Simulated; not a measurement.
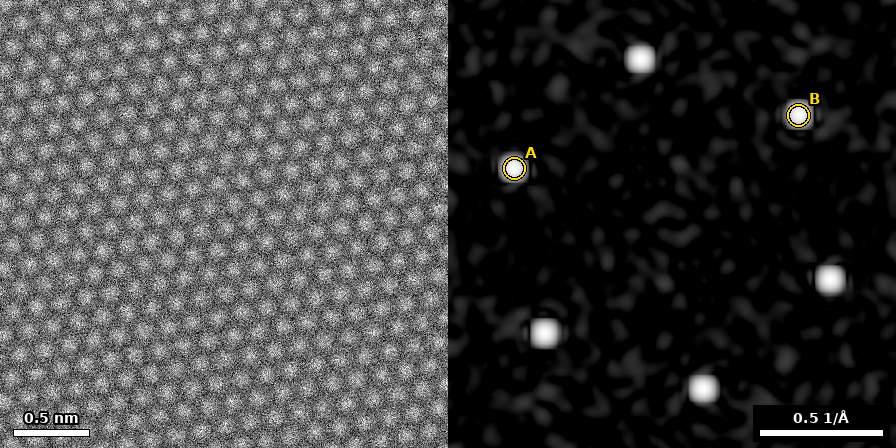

Integrated-DPC-like image of Ti (Fm-3m, No. 225) along [111]. Simulated as the projected potential of neutral atoms (B = 0.5 Å²) blurred by a 0.91 Å probe, the thin-sample limit of integrated differential phase contrast. The display is stretched by a gamma of 0.8; percentages refer to the linear signal. Shot noise was added. Structure used: the input geometry of an electronic-structure calculation (not necessarily at equilibrium); the starting structure was generated, so it need not be a known form of this composition.

The right panel is the modulus of the image's Fourier transform on a logarithmic scale.

a = 4.112 Å, b = 4.112 Å, c = 4.112 Å, α = 90.00°, β = 90.00°, γ = 90.00°

**Index the marked spots and give their plane spacings (the zone axis points at the viewer; indices equivalent by symmetry, or all signs reversed, are as good).**

A: (0 2 -2), d = 1.45 Å; B: (2 -2 0), d = 1.45 Å. A and B enclose 120°, and every spot obeys the zone law hu + kv + lw = 0 for [111].

Cost: the PBE single point with spin-orbit coupling behind this took 12 s (wall time) on 4 threads (processor not recorded). The program was a development build.
